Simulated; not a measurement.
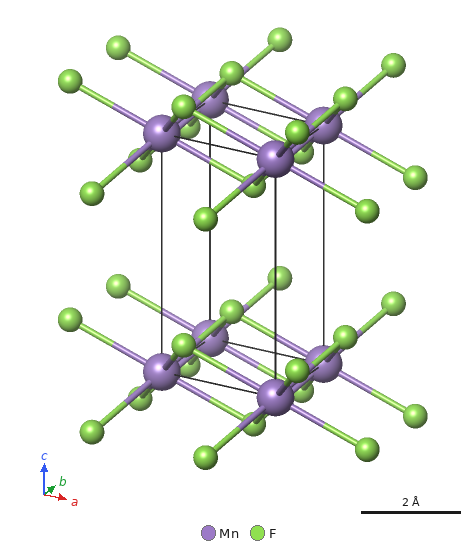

Ball-and-stick representation of a periodic structure, projected slightly off an axis. The wireframe shows the conventional unit cell. Periodic images bonded to atoms of the box are shown as well.

MnF₂, cadmium iodide (CdI₂, 1T) type, space group P-3m1 (No. 164), a = 3.374 Å, b = 3.374 Å, c = 4.958 Å, α = 90.00°, β = 90.00°, γ = 120.00°. The cell started as a structure type filled with these elements by a generator (whether the compound takes this form wasn't checked). Earlier steps of the study, as a rule a relaxation of our own, may have changed the cell and positions, so they can lie some per cent off the listed ones. It was run through an electronic-structure code as a DFT input.

This one geometry was computed with an electronic-structure code (DFT, plane waves, PAW) at five levels of theory: HSE06, PBE+U (U_eff = 6.00 eV on Mn d), PBE+U (U_eff = 5.00 eV on Mn d), PBE+U with spin-orbit coupling (U_eff = 3.90 eV on Mn d) and PBE+U (U_eff = 2.00 eV on Mn d).

Which level gives the highest pressure at this volume, and what does that say about its equilibrium volume?

Answer. Highest: PBE+U (U_eff = 6.00 eV on Mn d) (0.8 GPa) and PBE+U (U_eff = 5.00 eV on Mn d) (0.4 GPa), which points to the largest equilibrium volume. Lowest, with the smallest volume: HSE06 (-3.3 GPa). Levels within 0.5 GPa of each other can't be told apart.

How does the band gap change with the level of theory?

Answer. PBE+U (U_eff = 2.00 eV on Mn d): a gap of 2.61 eV on the k-mesh; PBE+U with spin-orbit coupling (U_eff = 3.90 eV on Mn d): a gap of 3.18 eV on the k-mesh; PBE+U (U_eff = 5.00 eV on Mn d): a gap of 3.46 eV on the k-mesh; PBE+U (U_eff = 6.00 eV on Mn d): a gap of 3.68 eV on the k-mesh; HSE06: a gap of 4.41 eV on the k-mesh.

Collect the results in a table.

Answer.
| level | cutoff (eV) | k-mesh of the run's cell | gap (eV) | pressure (GPa) | absolute moment (μB/atom) |
| --- | --- | --- | --- | --- | --- |
| HSE06 | 420 | 6×6×4 | 4.41 | -3.3 | 1.67 |
| PBE+U (U_eff = 6.00 eV on Mn d) | 420 | 8×8×6 | 3.68 | 0.8 | 1.67 |
| PBE+U (U_eff = 5.00 eV on Mn d) | 420 | 8×8×6 | 3.46 | 0.4 | 1.67 |
| PBE+U with spin-orbit coupling (U_eff = 3.90 eV on Mn d) | 420 | 8×8×6 | 3.18 | 0.0 | 1.67 |
| PBE+U (U_eff = 2.00 eV on Mn d) | 420 | 8×8×6 | 2.61 | -0.8 | 1.67 |

Gaps are taken on the k-mesh or band path of each run.

Cost: 5 timed runs behind this (inputs of 3 atoms) took 3.9 to 64 s of wall time each (median 4.5 s), on 2 threads of Arm Neoverse V1. Of these: PBE+U single point (3 runs), 3.9 to 4.5 s each; HSE06 single point, 55 s. Launch command: `dft run input.yaml --threads 2 --pin off --max-ram 2662MiB --backend cpu --events-out ev --progress --plain --runs-dir out`. The times give a sense of scale, and aren't a controlled comparison. The hosts were shared, so the times are rough. The program was a development build.
